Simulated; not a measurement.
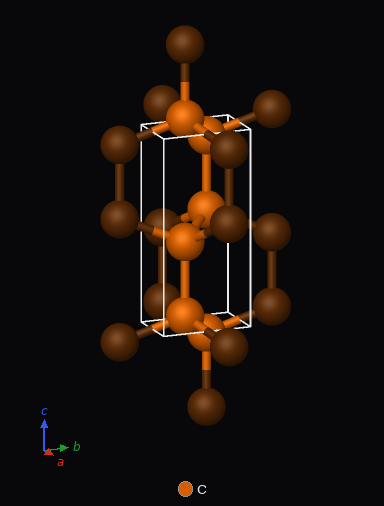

We look at a ball-and-stick model of the crystal slightly off an axis. The edges of the conventional unit cell are marked. Bonds that leave the box are completed with the atoms at their other ends, in fainter colours.

C, space group P6_3/mmc (No. 194), a = 2.503 Å, b = 2.503 Å, c = 4.311 Å, α = 90.00°, β = 90.00°, γ = 120.00°. Source of the structure: a structure type filled with this element by a generator (whether the element takes this form wasn't checked). The cell was then strained or its atoms displaced on purpose. It was run through an electronic-structure code as a DFT input.

This one geometry was computed with an electronic-structure code (DFT, plane waves, PAW) at three levels of theory: r2SCAN, PBE and HSE06. It was relaxed with r2SCAN and then strained.

> Which level gives the highest pressure at this volume, and what does that say about its equilibrium volume?

Highest: PBE (-9.3 GPa), which points to the largest equilibrium volume. Lowest, with the smallest volume: HSE06 (-19.2 GPa). Levels within 0.5 GPa of each other can't be told apart.

> How does the band gap change with the level of theory?

PBE: a gap of 3.51 eV, indirect; r2SCAN: a gap of 3.79 eV, indirect; HSE06: a gap of 4.58 eV, indirect.

> Collect the results in a table.

| level | cutoff (eV) | k-mesh of the run's cell | gap (eV) | pressure (GPa) |
| --- | --- | --- | --- | --- |
| r2SCAN | 500 | 12×12×6 | 3.79 | -13.5 |
| PBE | 420 | 12×12×6 | 3.51 | -9.3 |
| HSE06 | 420 | 9×9×4 | 4.58 | -19.2 |

Gaps are taken on the k-mesh, the band path or extra points of each run.

Wall times with 4 atoms in the input: PBE single point, 1.3 s; r2SCAN single point, 2.4 s; HSE06 single point, 31 s. They ran on 4 threads of Arm Neoverse N1. Launch command: `dft run input.yaml --threads 4 --pin off --max-ram 3686MiB --backend cpu --events-out ev --progress --plain --runs-dir out`. This isn't a like-for-like benchmark. The hosts were shared, and the program was a development build.
